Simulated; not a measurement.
# The black phosphorene monolayer between two gates

Wanted: Fermi level and gate voltage of the black phosphorene monolayer as it is charged.

Calculated with an electronic-structure code; plane-wave DFT, PBE-D3(BJ), built-in PAW, in the first sound run; inputs show where later runs differ.

### 1. The starting structure

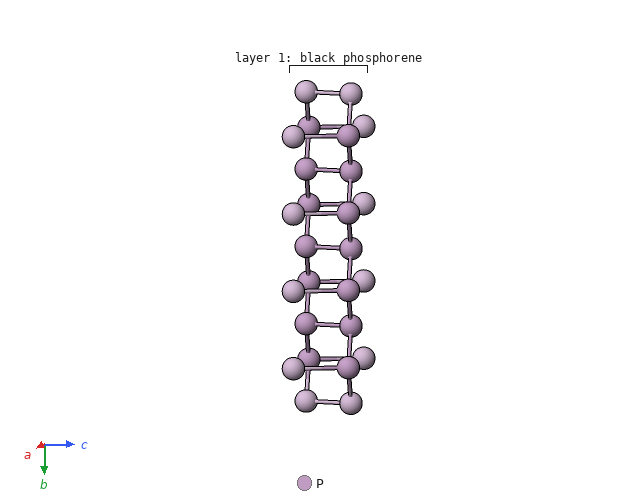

Start, viewed from the side, with the c axis across the page; phosphorus pink. 1×3×1 cells are drawn. Some periodic images of atoms are drawn too.

The cell holds 4 atoms: 4 P. Cell: a = 4.620 Å, b = 3.300 Å, c = 20.240 Å, α = 90.0°, β = 90.0°, γ = 90.0°. Vacuum lies along c.

### 2. Relaxation

The starting cell is a guess, so the in-plane lattice and the atoms are relaxed first, with the slab cut off from its images along the normal. The program lengthens the vector along the normal by itself, so c and the volume that it reports differ from the typed ones.

The input, input.yaml:

```yaml
crystal:
  lattice:
    - [4.62, 0.0, 0.0]
    - [0.0, 3.3, 0.0]
    - [0.0, 0.0, 20.24]
  atoms:
    - { symbol: P, position: [0.09, 0.0, 0.4446640316] }
    - { symbol: P, position: [0.41, 0.5, 0.4496047431] }
    - { symbol: P, position: [0.91, 0.0, 0.5553359684] }
    - { symbol: P, position: [0.59, 0.5, 0.5503952569] }
  periodic: [true, true, false]
kpoints:
  mp_grid: { grid: [8, 10, 1] }
hamiltonian:
  xc: pbe
  dispersion: d3bj
scf:
  occupations: { method: fermi_dirac, width: 0.05 }
  convergence: { dr2_threshold: 1.0e-09 }
relax:
  f_tol: 0.004
  max_steps: 90
  cell: {}
output:
  write_potential: true
  write_density: true
  volumetric_format: npy
```

Command:

```
$ dft run input.yaml --threads 2 --pin off --max-ram 3072MiB --backend cpu --events-out ev --progress --plain --runs-dir out
```

Numbers of over 12 decimals in the logs are rounded to 6 here.

Output:

```text
Warning: crystal.periodic: the lattice vector that does not repeat stood 0.000° off the slab's normal, 20.240 Å along it as the deck builds it. The run solves the slab on a vector along the normal, 28.280 Å long, with every atom where it was (on the deck's vector they left 18.00 Å outside them, and the widest stretch free of ions among them is 2.04 Å). A fractional position that the run reports is one of the run's ce [...]
Warning: relax.cell: scf.convergence.dr2_threshold = 1e-9 eV is looser than the 2.66991328086e-10 eV advised for a relaxation that steers and ends on the stress (1e-10 eV for each atom of the cell: 4, times the square of relax.cell.stress_2d_tol = 0.05 N/m over 12.2 Å (the atoms' height at the walk's start and 5 Å past either face), 4.085e-2 GPa, over a crystal's default 0.05). What an SCF threshold leaves in a stress goes as its square root, and in the free energy as the threshold itself, and one threshold admits the most on a small cell: [figures from the program's tests cut] Set scf.convergence.dr2_threshold to 2.66991328086e-10 eV or tighter. [rest of the remark cut]
crystal.periodic: the lattice vector that does not repeat stood 0.000° off the slab's normal, 20.240 Å along it as the deck builds it. The run solves the slab on a vector along the normal, 28.280 Å long, with every atom where it was (on the deck's vector they left 18.00 Å outside them, and the widest stretch free of ions among them is 2.04 Å). A fractional position that the run reports is one of the run's cell, which [...]
Engine: dft, aarch64-unknown-linux-gnu
Pseudopotentials: kind: paw
Pseudopotential: P, paw, valence charge 5, recommended cutoff 420 eV (normal), P.paw
Functional definition: PBE
  parameter kappa = 0.804
  parameter beta = 0.066725
  exchange = pbe_x(kappa = kappa, mu = beta*pi^2/3)
  correlation = pbe_c(beta = beta)
Crystal: 4 atoms, lattice volume = 431.157 Å³
Basis set: ecut = 420 eV, 8511 PW (Γ), exchange–correlation on 64×48×384 points (8 copies of the dense FFT grid, shifted against one another)
Bands: 14, of which v1, the nominal top of the filled ones, is band 10 counted from 1 (9 counted from 0)
Symmetry: 4 space group operations
Space group: P2/m (ITA 10), of the structure as read, at distance tolerance 7.6e-5 Å
k-points: 30 of 80
Non-local potential: P, projectors of the file, l = 0: 2, l = 1: 2, l = 2: 2
PAW form: soft (Blöchl's): semilocal exchange-correlation on the pseudo side does not see the compensation charge
PAW one-centre angular grid: P, 110 points (default); XC on 64 Gauss nodes
Initial density: superposition of atomic densities (neutral atoms: chi_scale 0, normalization atom), corrected by the library's trained network
Initial wavefunctions: pseudopotential atomic-orbital guess
Functional: x = pbe(κ = 0.804, μ = 0.219515), c = pbe(β = 0.066725)
SCF iter   1: F=—  HF=-3023.497276 eV  |F-HF|=—  |Δ(HF+E_count)|=         —  Δρ=1.14e-3  dr2=8.56e-3  ethr=1.77e-3  ⟨swp⟩=13.0  Hψ=4494  notcnv=0
preconditioner: auto → Resta (q_TF=auto, 1.635 Å⁻¹)  ε∞=1.8  [insulator: Δε(μ)=0.638 eV  Ē_g=8.706 eV  σ=0.050 eV  W_gap=1.00  n_scr=32 (ndim 8)  ℏωp=8.0 eV  f_vac=0.762  D(μ)=0.00/eV (n_scr^D=0)  ε∞_Penn≈1.8  vacuum switching on, ρ_ref=5.5e-3 e/Å³]
SCF iter   2: F=—  HF=-3023.495577 eV  |F-HF|=—  |Δ(HF+E_count)|=   1.70e-3  Δρ=4.93e-4  dr2=7.98e-4  ethr=4.28e-5  ⟨swp⟩=3.5  Hψ=1270  notcnv=0
SCF iter   3: F=—  HF=-3023.495667 eV  |F-HF|=—  |Δ(HF+E_count)|=   8.98e-5  Δρ=1.98e-4  dr2=1.33e-4  ethr=3.99e-6  ⟨swp⟩=2.8  Hψ=787  notcnv=0
SCF iter   4: F=—  HF=-3023.495735 eV  |F-HF|=—  |Δ(HF+E_count)|=   6.83e-5  Δρ=3.91e-5  dr2=6.45e-6  ethr=6.64e-7  ⟨swp⟩=2.8  Hψ=869  notcnv=0
SCF iter   5: F=—  HF=-3023.495735 eV  |F-HF|=—  |Δ(HF+E_count)|=   2.42e-7  Δρ=9.45e-6  dr2=3.87e-7  ethr=3.22e-8  ⟨swp⟩=2.6  Hψ=837  notcnv=0
SCF iter   6: F=—  HF=-3023.495789 eV  |F-HF|=—  |Δ(HF+E_count)|=   5.45e-5  Δρ=4.29e-6  dr2=1.92e-7  ethr=1.94e-9  ⟨swp⟩=3.0  Hψ=867  notcnv=0
SCF iter   7: F=—  HF=-3023.495789 eV  |F-HF|=—  |Δ(HF+E_count)|=   9.95e-9  Δρ=5.93e-7  dr2=1.10e-9  ethr=9.60e-10  ⟨swp⟩=2.6  Hψ=722  notcnv=0
SCF iter   8: F=-3023.495789 eV  HF=-3023.495789 eV  |F-HF|=3.61e-10  |Δ(HF+E_count)|=   3.77e-9  Δρ=1.36e-7  dr2=4.97e-11  ethr=5.00e-12  ⟨swp⟩=12.4  Hψ=3837  notcnv=0
SCF 1 converged in 8 iterations: F = -3023.495789 eV  dr2 = 4.97e-11
  greatest PAW one-centre occupation: 0.815 electrons in one spin orbital (limit 2), on the P atom at site 2 (counted from 0), in its partial waves of l = 0
relax step   1: F+E_penalty+E_count = -3023.49578941 eV  Δ(F+E_penalty+E_count) = +0.000e0 eV  max|allowed force component| = 1.090e0 eV/Å  Δτ_max = 0.0000 Å  P = -0.959 N/m  Ω = 431.157 Å³  fix = [c, alpha, beta]  reactions: c +0.000 N/m; beta +0.000 N/m/rad  (8 SCF iters, accepted)
Crystal: 4 atoms, lattice volume = 423.956 Å³
Basis set: ecut = 420 eV, 8375 PW (Γ), exchange–correlation on 64×48×384 points (8 copies of the dense FFT grid, shifted against one another)
Initial density: handed on by an earlier stage of this run
Initial wavefunctions: those handed on with the density
iter 1 solved again at ethr=3.79e-4 eV; its pass at ethr=3.10e-3 eV (dr2=7.59e-2 eV) is discarded
SCF iter   1: F=—  HF=-3023.558768 eV  |F-HF|=—  |Δ(HF+E_count)|=         —  Δρ=3.98e-3  dr2=7.69e-2  ethr=3.79e-4  ⟨swp⟩=2.1  Hψ=5084  notcnv=0
preconditioner: auto → Resta (q_TF=auto, 1.640 Å⁻¹)  ε∞=1.8  [insulator: Δε(μ)=0.741 eV  Ē_g=8.789 eV  σ=0.050 eV  W_gap=1.00  n_scr=32 (ndim 8)  ℏωp=8.1 eV  f_vac=0.759  D(μ)=0.00/eV (n_scr^D=0)  ε∞_Penn≈1.8  vacuum switching on, ρ_ref=5.6e-3 e/Å³]
SCF iter   2: F=—  HF=-3023.536114 eV  |F-HF|=—  |Δ(HF+E_count)|=   2.27e-2  Δρ=1.85e-3  dr2=1.16e-2  ethr=3.79e-4  ⟨swp⟩=2.8  Hψ=800  notcnv=0
SCF iter   3: F=—  HF=-3023.534459 eV  |F-HF|=—  |Δ(HF+E_count)|=   1.66e-3  Δρ=5.49e-4  dr2=1.85e-3  ethr=5.79e-5  ⟨swp⟩=2.9  Hψ=927  notcnv=0
SCF iter   4: F=—  HF=-3023.534164 eV  |F-HF|=—  |Δ(HF+E_count)|=   2.95e-4  Δρ=1.92e-4  dr2=1.06e-4  ethr=9.25e-6  ⟨swp⟩=2.8  Hψ=739  notcnv=0
SCF iter   5: F=—  HF=-3023.534190 eV  |F-HF|=—  |Δ(HF+E_count)|=   2.63e-5  Δρ=2.53e-5  dr2=2.56e-6  ethr=5.32e-7  ⟨swp⟩=2.7  Hψ=853  notcnv=0
SCF iter   6: F=—  HF=-3023.534195 eV  |F-HF|=—  |Δ(HF+E_count)|=   4.23e-6  Δρ=6.37e-6  dr2=4.46e-7  ethr=1.28e-8  ⟨swp⟩=3.3  Hψ=918  notcnv=0
SCF iter   7: F=—  HF=-3023.534248 eV  |F-HF|=—  |Δ(HF+E_count)|=   5.34e-5  Δρ=1.72e-6  dr2=1.66e-8  ethr=2.23e-9  ⟨swp⟩=2.6  Hψ=721  notcnv=0
[...]
SCF iter   7: F=—  HF=-3023.613534 eV  |F-HF|=—  |Δ(HF+E_count)|=   2.48e-8  Δρ=1.38e-6  dr2=6.38e-9  ethr=1.19e-9  ⟨swp⟩=2.9  Hψ=796  notcnv=0
SCF iter   8: F=-3023.613534 eV  HF=-3023.613534 eV  |F-HF|=1.51e-10  |Δ(HF+E_count)|=   7.30e-9  Δρ=2.25e-7  dr2=2.98e-10  ethr=5.00e-12  ⟨swp⟩=12.3  Hψ=3649  notcnv=0
SCF 3 converged in 8 iterations: F = -3023.613534 eV  dr2 = 2.98e-10
  greatest PAW one-centre occupation: 0.810 electrons in one spin orbital (limit 2), on the P atom at site 2 (counted from 0), in its partial waves of l = 0
relax step   3: F+E_penalty+E_count = -3023.61353391 eV  Δ(F+E_penalty+E_count) = -7.929e-2 eV  max|allowed force component| = 1.314e-1 eV/Å  Δτ_max = 0.0692 Å  P = -0.016 N/m  Ω = 421.205 Å³  energy of the carried Pulay correction = +2.353e-4 eV  fix = [c, alpha, beta]  reactions: c +0.000 N/m; beta +0.000 N/m/rad  (8 SCF iters, accepted)
[...]
relax step   4: F+E_penalty+E_count = -3023.62009197 eV  Δ(F+E_penalty+E_count) = -6.558e-3 eV  max|allowed force component| = 9.649e-2 eV/Å  Δτ_max = 0.0191 Å  P = +0.090 N/m  Ω = 415.992 Å³  energy of the carried Pulay correction = +3.607e-4 eV  fix = [c, alpha, beta]  reactions: c +0.000 N/m; beta +0.000 N/m/rad  (7 SCF iters, accepted)
[...]
relax step   5: F+E_penalty+E_count = -3023.60339459 eV  Δ(F+E_penalty+E_count) = +1.670e-2 eV  max|allowed force component| = 3.109e-1 eV/Å  Δτ_max = 0.0449 Å  P = -0.155 N/m  Ω = 415.709 Å³  energy of the carried Pulay correction = +3.676e-4 eV  fix = [c, alpha, beta]  (8 SCF iters, rejected (line search))
[...]
relax step   6: F+E_penalty+E_count = -3023.62255678 eV  Δ(F+E_penalty+E_count) = -2.465e-3 eV  max|allowed force component| = 3.394e-2 eV/Å  Δτ_max = 0.0141 Å  P = +0.014 N/m  Ω = 414.735 Å³  energy of the carried Pulay correction = +3.912e-4 eV  fix = [c, alpha, beta]  reactions: c +0.000 N/m; beta +0.000 N/m/rad  (8 SCF iters, accepted)
[...]
relax step   7: F+E_penalty+E_count = -3023.62282307 eV  Δ(F+E_penalty+E_count) = -2.663e-4 eV  max|allowed force component| = 1.021e-2 eV/Å  Δτ_max = 0.0037 Å  P = -0.006 N/m  Ω = 414.014 Å³  energy of the carried Pulay correction = +4.087e-4 eV  fix = [c, alpha, beta]  reactions: c +0.000 N/m; beta -0.000 N/m/rad  (6 SCF iters, accepted)
[...]
relax step   8: F+E_penalty+E_count = -3023.62283885 eV  Δ(F+E_penalty+E_count) = -1.577e-5 eV  max|allowed force component| = 1.032e-4 eV/Å  Δτ_max = 0.0007 Å  P = -0.002 N/m  Ω = 413.954 Å³  energy of the carried Pulay correction = +4.102e-4 eV  fix = [c, alpha, beta]  reactions: c -0.000 N/m; beta +0.000 N/m/rad  (4 SCF iters, accepted)
Basis set: ecut = 420 eV, 8143 PW (Γ), exchange–correlation on 60×48×384 points (8 copies of the dense FFT grid, shifted against one another)
Initial wavefunctions: pseudopotential atomic-orbital guess (no wavefunctions were taken with the density)
iter 1 solved again at ethr=8.53e-7 eV; its pass at ethr=3.10e-3 eV (dr2=1.71e-4 eV) is discarded
SCF iter   1: F=—  HF=-3023.622554 eV  |F-HF|=—  |Δ(HF+E_count)|=         —  Δρ=1.14e-5  dr2=5.50e-8  ethr=8.53e-7  ⟨swp⟩=5.0  Hψ=6309  notcnv=0
eigensolver tolerance schedule: the retry pair's looser diagonalisation over-reported the residual by 3100.14 of it (diagonalisation noise at 5.82 of the residual, at the tolerance the schedule requests for it); recorded, not acted on — ethr = c·dr2/N_el stays at c = 1.0e-1
preconditioner: auto → Resta (q_TF=auto, 1.647 Å⁻¹)  ε∞=1.9  [insulator: Δε(μ)=0.731 eV  Ē_g=8.853 eV  σ=0.050 eV  W_gap=1.00  n_scr=28 (ndim 8)  ℏωp=8.2 eV  f_vac=0.759  D(μ)=0.00/eV (n_scr^D=0)  ε∞_Penn≈1.9  vacuum switching on, ρ_ref=5.7e-3 e/Å³]
SCF iter   2: F=—  HF=-3023.622593 eV  |F-HF|=—  |Δ(HF+E_count)|=   3.83e-5  Δρ=5.91e-6  dr2=1.71e-8  ethr=2.75e-10  ⟨swp⟩=5.1  Hψ=1491  notcnv=0
SCF iter   3: F=—  HF=-3023.622593 eV  |F-HF|=—  |Δ(HF+E_count)|=   1.31e-7  Δρ=1.88e-6  dr2=3.22e-9  ethr=8.55e-11  ⟨swp⟩=2.4  Hψ=777  notcnv=0
SCF iter   4: F=-3023.622593 eV  HF=-3023.622593 eV  |F-HF|=2.50e-11  |Δ(HF+E_count)|=   1.44e-8  Δρ=1.90e-7  dr2=1.85e-10  ethr=5.00e-12  ⟨swp⟩=15.1  Hψ=4120  notcnv=0
SCF 9 converged in 4 iterations: F = -3023.622593 eV  dr2 = 1.85e-10
relax step   9: F+E_penalty+E_count = -3023.62259287 eV  Δ(F+E_penalty+E_count) = +2.460e-4 eV  max|allowed force component| = 4.948e-5 eV/Å  Δτ_max = 0.0000 Å  P = -0.006 N/m  Ω = 413.954 Å³  fix = [c, alpha, beta]  reactions: c +0.000 N/m; beta +0.000 N/m/rad  stress off target by 7.65e-3 N/m on what of the cell is left free  SCF on the basis re-selected at this cell (its energy is not comparable with the rows above)  (4 SCF iters)
basis re-selected at this cell: Δ(F+E_penalty+E_count) = +2.460e-4 eV, ΔP = -0.004 N/m vs the last step (what re-selecting the basis moved, of the pressure what is left beyond the Pulay correction that the steps carried, after the strain that the cell walked since its last selection, with what the two solves' SCF thresholds leave and, on support functions, any second-order correction that the steps lacked; it is no measure of the basis error at this ecutwfc). The dense FFT grid was sized anew with the basis: this SCF ran on 30×24×192 points, the steps before it on 32×24×192, so part of this shift can come from that change (see relax.cell in the input reference). [rest of the remark cut]
SCF converged after 4 iterations
Free energy (F): -3023.622593 eV
Harris-Foulkes:  -3023.622593 eV  (|F-HF|=2.50e-11)
Internal energy: -3023.622569 eV  (E = F + TS)
E sigma→0 (E₀):  -3023.622581 eV
Entropy (-TS):   -0.000024 eV (-0.006 meV/atom)
Fermi energy:    -4.540300 eV
--- Per-component energies (eV) ---
  E_band       = -222.653312
  E_kinetic    = 280.066765
  E_local      = -14307.455535  (includes V_loc(G=0)·N_el)
  E_nonlocal   = 135.742278
  E_hartree    = 6970.322568
  E_xc         = -244.869839
  E_vxc        = -241.515150  (∫ρ·V_xc dr)
  E_paw        = -2277.348286  (= ΣΔE_a)
  E_vpaw       = -30.137336  (= ΣTr[D̂ρ^β])
  E_aug_tail   = 0.000013  (compensation charges beyond the density's cutoff)
  E_ewald      = 6420.908277
  E_disp       = -0.988810  (pairwise vdW)
  E_smearing   = -0.000024  (= −TS)
  E_closure    = 0.000000  (closes the sum)
  Σ components = -3023.622593   (vs F -3023.622593, Δ=0.00e0)
--- Forces (eV/Å), atoms counted from 1 ---
  atom   1  P      0.00004948    -0.00000000    -0.00000719
  atom   2  P      0.00003133     0.00000000     0.00002658
  atom   3  P     -0.00004948     0.00000000     0.00000719
  atom   4  P     -0.00003133    -0.00000000    -0.00002658
  max |Σ_I F_I| component: 6.78e-21 eV/Å
--- 2D stress c σ (N/m, compression-positive) ---
       -0.007653      -0.000000      -0.000000
       -0.000000      -0.004591      -0.000000
       -0.000000      -0.000000      -0.000000
  P = ½ c Tr σ = -0.0061 N/m
--- Band table (eV; the first three rows and the last of 30) ---
  k-point 0: bands = [... 6 lower, -8.3938, -6.7941, -6.7003, -4.9215, -4.1902, -3.3693, -2.2197, -1.4786]
  k-point 1: bands = [... 6 lower, -9.0106, -7.3104, -6.7350, -4.9457, -4.0751, -2.4157, -2.1289, -1.3383]
  k-point 2: bands = [... 6 lower, -9.1988, -7.8870, -6.6221, -5.1731, -3.7350, -3.2429, -0.9927, -0.6989]
  k-point 29: bands = [... 6 lower, -9.7797, -9.7796, -6.2228, -6.2227, -2.5265, -2.5264, -0.6826, -0.6826]
  the weakly bound empty levels are not read free of the cell's end (no_gap_told)
--- Relaxed structure (8 steps of the walk, 7 accepted, 1 SCFs on fresh bases) ---
  F+E_penalty+E_count = -3023.62259287 eV   max|allowed force component| = 4.948e-5 eV/Å   (the final SCF, on the basis selected at the relaxed cell)
  cell:  # Å, volume = 413.9539 Å³
    - [4.441733, 0.0, 0]
    - [0.0, 3.295491, 0.0]
    - [0, 0.0, 28.280000001664]
  atoms:
    - { symbol: P, position: [0.082580, 0.0, 0.320316] }
    - { symbol: P, position: [0.417417, 0.500000, 0.320316] }
    - { symbol: P, position: [0.917420, 0.0, 0.395384] }
    - { symbol: P, position: [0.582583, 0.500000, 0.395384] }
```

The job ended after 60 s (2 threads of Arm Neoverse V2, shared host; peak memory 0.61 GiB).

Step by step:

```csv
step,energy less that of the first step (eV),largest force component (eV/Å),volume (Å³)
1,0.0000,1.0899,431.16
2,-0.0385,0.4778,423.96
3,-0.1177,0.1314,421.20
4,-0.1243,0.0965,415.99
5,-0.1076,0.3109,415.71
6,-0.1268,0.0339,414.74
7,-0.1270,0.0102,414.01
8,-0.1271,0.0001,413.95
9*,-0.1268,0.0000,413.95
```

Relaxation steps marked * repeat the geometry before them on a plane-wave basis chosen anew for their cell, so energy and pressure can jump there. Relaxation step 5 was tried and not accepted.

The run keeps the 4 symmetry operations that it works with, so distortions that break them were not tested.

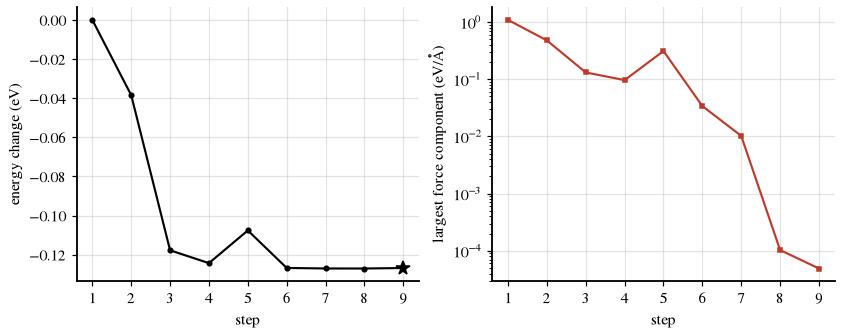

Energy and largest force along the relaxation. Stars mark steps on a basis chosen anew.

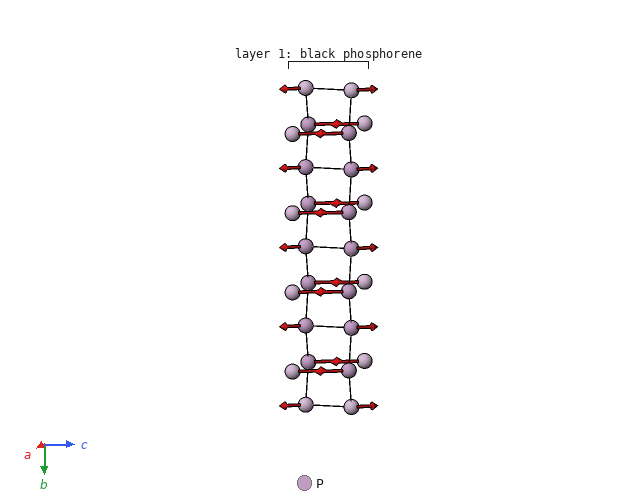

Displacements in the relaxation, exaggerated, measured against the changing cell; the longest in the cell stands for 0.07 Å. 1×3×1 cells are drawn. Some periodic images of atoms are drawn too.

```csv
cell as run,before,after,change
a (Å),4.620,4.442,-3.9 %
b (Å),3.300,3.295,-0.1 %
```

The atoms that moved most (Å, along periodic axes as changes of fractional coordinates times the final cell, across vacuum about the mean position):

```csv
atom,dx,dy,dz,length
P3,0.033,0.000,-0.059,0.067
P1,-0.033,0.000,0.059,0.067
P4,-0.033,0.000,0.041,0.053
P2,0.033,0.000,-0.041,0.053
```

The relaxed structure:

```xyz
4
Lattice="4.4417 0.0000 0.0000 0.0000 3.2955 0.0000 0.0000 0.0000 28.2800" Properties=species:S:1:pos:R:3
P     0.3668    0.0000    9.0585
P     1.8541    1.6477    9.0585
P     4.0749    0.0000   11.1815
P     2.5877    1.6477   11.1815
```

The lattice constant a goes from 4.620 to 4.442 Å.

[end of part 1 of 3]

[Logs are printed without paths, hosts, clocks, repeated set-up lines and the standing remarks that a program may print on its own settings, such as how far it seeks lower states.]

[Hosts, paths, dates, database ids (printed as entryN), source tags and the programs' standing remarks are cut or masked in the printed files.]

[Maps of the electrostatic potential energy from the program leave out the sawtooth potential of an applied field or a dipole correction, so their vacuum need not be flat; planar profiles and work functions include it.]
